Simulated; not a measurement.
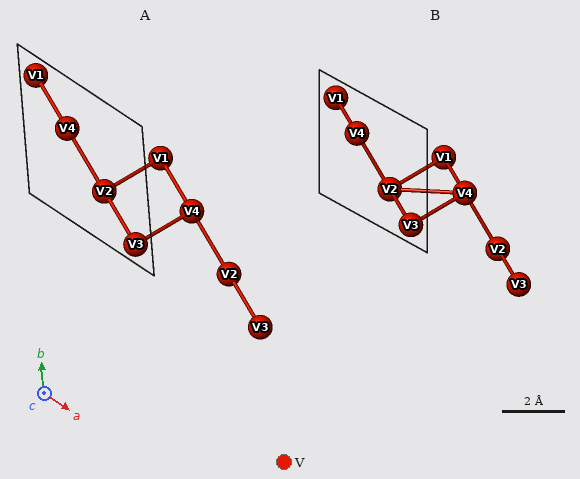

Two geometries of solid V (built on the alpha-gallium_64 type) (coarse preliminary run), drawn at one scale. One is the start of a relaxation, the other its converged end. Style: ball-and-stick. Shown: the cell of the calculation, repeated 2 × 1 × 1 with one cell outlined, along the c axis.

Method: DFT PBEsol, scalar-relativistic, plane waves, PAW. Set-up: plane-wave cutoff 420 eV; k-point mesh 6 × 6 × 4; occupations gaussian; smearing width 0.1 eV; no spin polarisation; cell and atoms relaxed; force threshold 0.04 eV/Å; at most 70 steps.

Q: Which geometry has the lower energy?

A: Structure A is the relaxed one. Case: alpha-gallium type (Cmce, No. 64). After 11 accepted moves (14 points after the start) the energy has fallen by 872 meV per atom. The largest force component goes from 0.42 to 0.0042 eV/Å. The pressure goes from 5.93 to −0.20 GPa. The line search rejected the trial step at point 12 of the run, counted from 0. The SCF was repeated twice at an unchanged geometry on a basis and grid sized afresh for the cell, which shifted the energy by 29.6 meV per atom at most. The largest moves relative to the cell, 0.27 Å, are those of V1, V2, V3 and V4. V1 goes roughly along [−1 1 −3]. The drawn cell changes as follows: a = b 4.034 → 4.897 Å (+21.4 %), c 4.105 → 2.840 Å (−30.8 %), γ 118.9° → 128.2°; the volume changes by −8.4 %. Some distances before and after: V1–V1 4.105 → 2.840 Å, V1–V2 3.387 → 2.567 Å, V1–V3 2.540 → 2.939 Å, V1–V3 (another image) 2.215 → 2.390 Å. New bonds form: V1–V2 (3.39 → 2.57 Å), V3–V4 (3.39 → 2.57 Å). Among the angles between lasting bonds that change: V4–V1–V4 113.1° → 70.3°, V3–V1–V4 106.5° → 144.8°, V2–V1–V4 118.2° → 108.6°. The space group (tolerance 0.01 Å) goes from Cmce (No. 64) to Fmmm (No. 69).

Limits of the set-up: the k-point mesh is coarse for a cell with partly filled bands.

The PBEsol cell relaxation behind this (4 atoms in its input) took 62 s of wall time on one thread (processor not recorded). The program was a development build.
